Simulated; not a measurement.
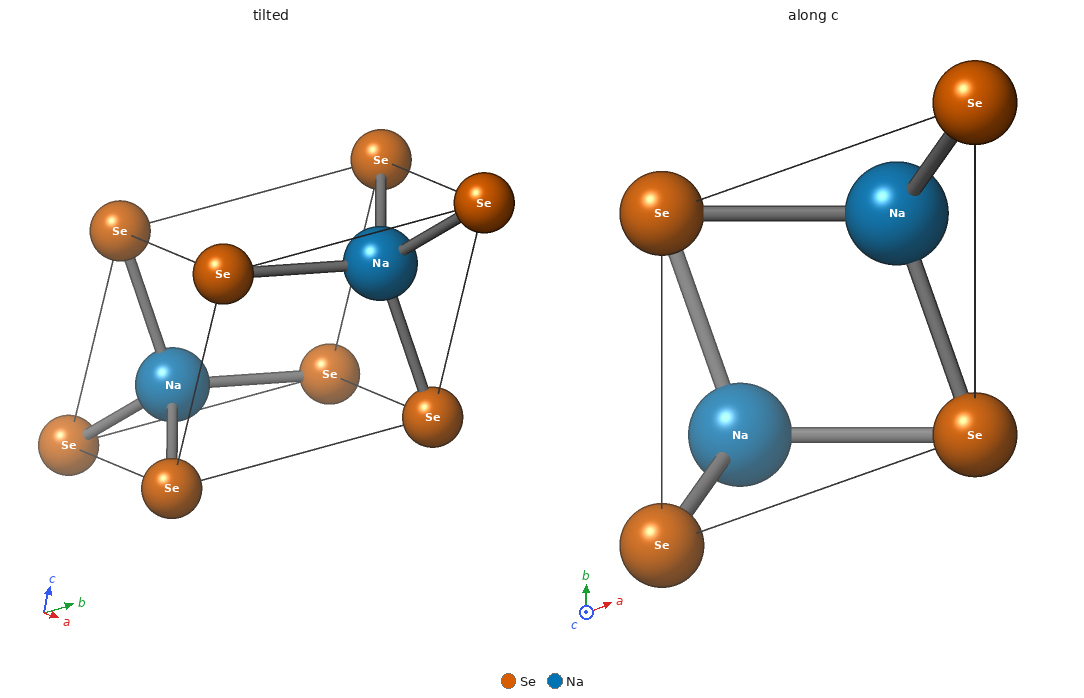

We look at a ball-and-stick model of the crystal slightly off an axis and along the c axis. One simulation cell is outlined, and atoms on its boundary appear in each equivalent place.

The input file of the run:
```yaml
crystal:
  lattice:
    - [0.0, 3.3910116733, 3.3910116733]
    - [3.3910116733, 0.0, 3.3910116733]
    - [3.3910116733, 3.3910116733, 0.0]
  atoms:
    - { symbol: Se, position: [0.0, 0.0, 0.0] }
    - { symbol: Na, position: [0.25, 0.25, 0.25] }
    - { symbol: Na, position: [0.75, 0.75, 0.75] }
kpoints:
  mp_grid: { grid: [6, 6, 6] }
  band_path:
    path:
      - [0.0, 0.0, 0.0]
      - [0.5, 0.0, 0.5]
      - [0.625, 0.25, 0.625]
      - [0.375, 0.375, 0.75]
      - [0.5, 0.5, 0.5]
      - [0.5, 0.25, 0.75]
    npoints: 1
hamiltonian:
  xc: pbe
scf:
  occupations: { method: fixed }
  n_extra_bands: 8
magnetization:
  noncollinear: true
  spin_orbit: true
output:
  forces: true
  stress: true
  eigenvalues: true
```

Method used: unnamed code, DFT, PBE with spin-orbit coupling, plane waves, PAW. It ran with E_cut = 420 eV, Brillouin-zone sampling on a 6×6×6 mesh, no moments seeded, so the run stays non-magnetic, spinor wavefunctions.

Is the electronic structure metallic or gapped?

A semiconductor at this level, with a gap of 1.98 eV, direct.

Give the pressure and its sign.

The computed pressure is 0.8 GPa (compressed: it would expand).

The cell started as a structure type filled with these elements by a generator (whether the compound takes this form wasn't checked). Earlier steps of the study may have refined or changed the cell and positions. It was the input of a calculation with the program.

The run behind this (3 atoms in its input) took 7.5 s of wall time on 2 threads (processor not recorded). The program was a development build.
